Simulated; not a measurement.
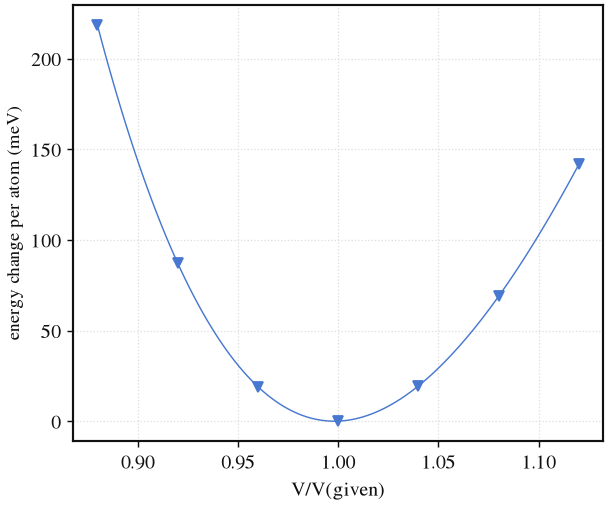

The picture above shows the energy change per atom against V/V(given).

Calculation: plane-wave DFT, scalar-relativistic PAW made under PBE with cores redone for the functional, no dispersion; the given relaxed cell is scaled uniformly, energy at zero smearing counts from the unscaled cell, pressure at the given Fermi-Dirac smearing is positive in compression. Level: r2SCAN, no spin polarisation.

### For which of these solids was it computed?
A. Yb, Im-3m (No. 229), 33.9 Å³/atom
B. Rh, P6_3/mmc (No. 194), 13.8 Å³/atom
C. B, P6/mmm (No. 191), 6.7 Å³/atom

B, Rh: energy change per atom from 0 meV to 218 meV, V0 13.73 Å³/atom, B0 281 GPa. The others give: B, energy change per atom from 0.00 meV to 82.94 meV, V0 6.691 Å³/atom, B0 226 GPa; Yb, energy change per atom from 0.00 meV to 35.03 meV, V0 33.59 Å³/atom, B0 22.1 GPa.

Timing: 21 timed runs behind this (r2SCAN equation of state) needed 5.7 to 35 s of wall time each (median 13 s), on one thread of Intel Xeon Platinum 8259CL (Skylake/Cascade Lake). The hosts were shared, and the program was a development build.
